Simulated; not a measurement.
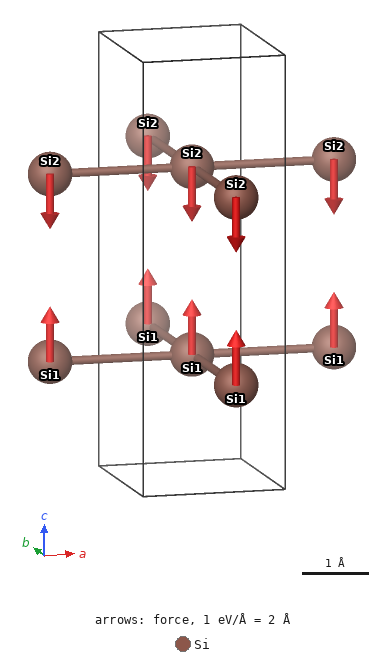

Starting geometry of a crystal of Si (a generated structure, set up in Pmmm) (coarse preliminary run) with the computed forces as red arrows. The picture is a ball-and-stick view of the cell of the calculation, seen slightly off an axis.

The calculation used an electronic-structure code, DFT PBE, scalar-relativistic, plane waves, PAW.

Input
```yaml
crystal:
  lattice:
    - [2.22955195, 0.0, 0.0]
    - [0.0, 2.55570921, 0.0]
    - [0.0, 0.0, 6.70106738]
  atoms:
    - { symbol: Si, position: [0.5, 0.5, 0.28386941] }
    - { symbol: Si, position: [0.5, 0.5, 0.71613059] }
basis:
  ecutwfc: 420
kpoints:
  mp_grid: { grid: [8, 6, 4] }
hamiltonian:
  xc: pbe
scf:
  occupations: { method: gaussian, width: 0.1 }
  lower_state_search: "off"
output:
  forces: true
  stress: true
  eigenvalues: true
relax:
  adjacent_minimum: "off"
  f_tol: 0.04
  max_steps: 70
  cell: { stress_tol: 0.4 }
```

Launched with:
```bash
dft run input.yaml --threads 1 --pin off --max-ram 2560MiB --backend cpu --events-out ev --progress --plain --runs-dir out
```

**Is this structure relaxed? If not, where do the atoms go?**

It isn't relaxed: the largest force vector, on Si atoms, is 0.43 eV/Å. Measured relative to the changing cell, the final displacements run against the starting forces (cosine between the two patterns −1.00). The energy falls by 445 meV per atom in 9 accepted moves (13 points after the start). Largest force component: 0.43 eV/Å at the start, 0.0072 eV/Å at the end. Pressure: 5.98 GPa at the start and 0.07 GPa at the end. The line search rejected the trial steps at points 5, 7, 11 of the run, counted from 0. The SCF was repeated once at an unchanged geometry on a basis and grid sized afresh for the cell, which shifted the energy by 0.9 meV per atom at most. The largest moves relative to the cell, 0.17 Å, are those of Si1 and Si2. Si1 goes along −c. The drawn cell changes as follows: a 2.230 → 2.576 Å (+15.5 %), b 2.556 → 2.439 Å (−4.6 %), c 6.701 → 5.150 Å (−23.1 %); the volume changes by −15.3 %. Some distances before and after: Si1–Si2 3.804 → 2.576 Å, Si1–Si1 2.230 → 2.576 Å, Si1–Si2 (another image) 2.897 → 2.574 Å, Si1–Si1 (another image) 2.556 → 2.439 Å. New near contacts form: Si1–Si2 (3.80 → 2.58 Å). The space group (tolerance 0.01 Å) goes from Pmmm (No. 47) to P4/mmm (No. 123).

Limits of the set-up: the k-point mesh may be coarse for a cell with partly filled bands.

The PBE cell relaxation behind this (2 atoms in its input) needed 6 s on one thread of AMD EPYC 9R45 (Zen 5), with a peak memory of 0.35 GiB. The host was shared, and the program was a development build.
